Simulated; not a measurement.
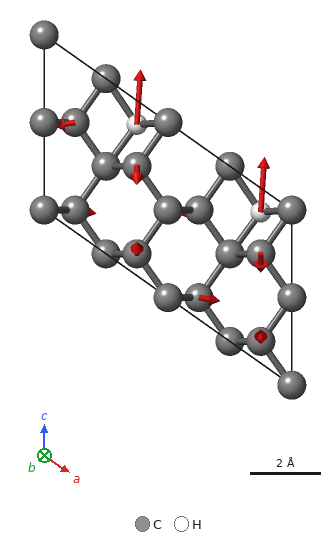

A relaxation of a defect cell of composition HC16. The starting structure is drawn; red arrows show the displacements, 30 times their true length.

The picture is a ball-and-stick view of the conventional cell (2 times the calculation's cell), seen along the b axis. Lengths and directions refer to the drawn axes.

It is an interstitial H in diamond C. The run was meant to prepare an end point of a later path (interstitial hop) calculation, from a guessed geometry; whether the relaxed structure still is that end point isn't judged here.

These are results of DFT PBE, scalar-relativistic, plane waves, PAW, not measurements.

Input
```yaml
crystal:
  lattice:
    - [0.0, 3.57, 3.57]
    - [3.57, 0.0, 3.57]
    - [3.57, 3.57, 0.0]
  atoms:
    - { symbol: C, position: [0.0, 0.0, 0.0] }
    - { symbol: C, position: [0.125, 0.125, 0.125] }
    - { symbol: C, position: [0.0, 0.0, 0.5] }
    - { symbol: C, position: [0.125, 0.125, 0.625] }
    - { symbol: C, position: [0.0, 0.5, 0.0] }
    - { symbol: C, position: [0.125, 0.625, 0.125] }
    - { symbol: C, position: [0.0, 0.5, 0.5] }
    - { symbol: C, position: [0.125, 0.625, 0.625] }
    - { symbol: C, position: [0.5, 0.0, 0.0] }
    - { symbol: C, position: [0.625, 0.125, 0.125] }
    - { symbol: C, position: [0.5, 0.0, 0.5] }
    - { symbol: C, position: [0.625, 0.125, 0.625] }
    - { symbol: C, position: [0.5, 0.5, 0.0] }
    - { symbol: C, position: [0.625, 0.625, 0.125] }
    - { symbol: C, position: [0.5, 0.5, 0.5] }
    - { symbol: C, position: [0.625, 0.625, 0.625] }
    - { symbol: H, position: [0.86316355, 0.37651304, 0.88571203], spin: 1.0 }
magnetization:
  spin_polarized: true
basis:
  ecutwfc: 420.0
kpoints:
  mp_grid: { grid: [3, 3, 3] }
hamiltonian:
  xc: pbe
scf:
  occupations: { method: gaussian, width: 0.02 }
  lower_state_search: "off"
relax:
  f_tol: 0.03
  max_steps: 60
  adjacent_minimum: "off"
```

Run as
```bash
dft run input.yaml --threads 2 --pin off --max-ram 5120MiB --backend cpu --events-out ev --progress --plain --runs-dir out
```

### Atoms of which element are displaced furthest, and by how much?

Hydrogen: up to 0.053 Å, against 0.024 Å for carbon.

### Describe the change and its energy.

Over 3 geometry steps the energy falls by 82.3 meV per cell of the calculation. The largest force component goes from 1.3 to 0.0017 eV/Å. The atom that moves furthest is H17 (0.053 Å roughly along +c). Largest moves by element: H 0.053 Å, C 0.024 Å. The cell stays as it was. Among the contacts that change: C13–H17 1.497 → 1.549 Å, C7–H17 1.590 → 1.550 Å, C10–C11 1.546 → 1.532 Å, C10–C13 1.546 → 1.559 Å. The run took 23 s on 2 threads of Arm Neoverse V2 (shared host), peak memory 0.38 GiB.

Limits of the set-up: the k-point mesh may be coarse for a cell with partly filled bands; the periodic images lie only 5.0 Å apart, so the values are limited by the cell's size.
